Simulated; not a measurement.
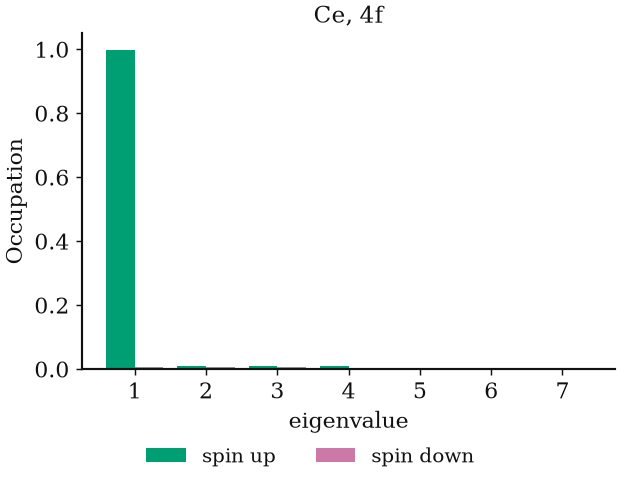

Eigenvalues of the local occupation matrix of the f shell (Löwdin-orthogonalised atomic projectors).

System: CeTe, space group Fm-3m (No. 225), 2 atoms in the cell, rocksalt type.

```yaml
crystal:
  lattice:
    - [0.00000, 3.17300, 3.17300]
    - [3.17300, 0.00000, 3.17300]
    - [3.17300, 3.17300, 0.00000]
  atoms:
    - { symbol: Ce, position: [0.50000, 0.50000, 0.50000] }
    - { symbol: Te, position: [0.00000, 0.00000, 0.00000] }
```

DFT PBE+U, scalar-relativistic, plane waves, PAW, Ueff = 6 eV on Ce f, spin-polarised, 8×8×8 k mesh, 420 eV cutoff, Gaussian smearing of 0.05 eV.

Question: What configuration do these occupations show?

Answer: Counting eigenvalues over 0.6 as filled, Ce has 1 filled f state (f¹), 1 up and 0 down; the eigenvalues sum to 1.1.

The run may have settled in a state above the lowest, so this need not be the ground state.

Time and hardware: the PBE+U single point behind this (2 atoms in its input) took 6.6 s of wall time on 4 threads of Intel Xeon Platinum 8375C (Ice Lake), with a peak memory of 0.62 GiB. The host was shared, so the time is rough. The program was a development build.
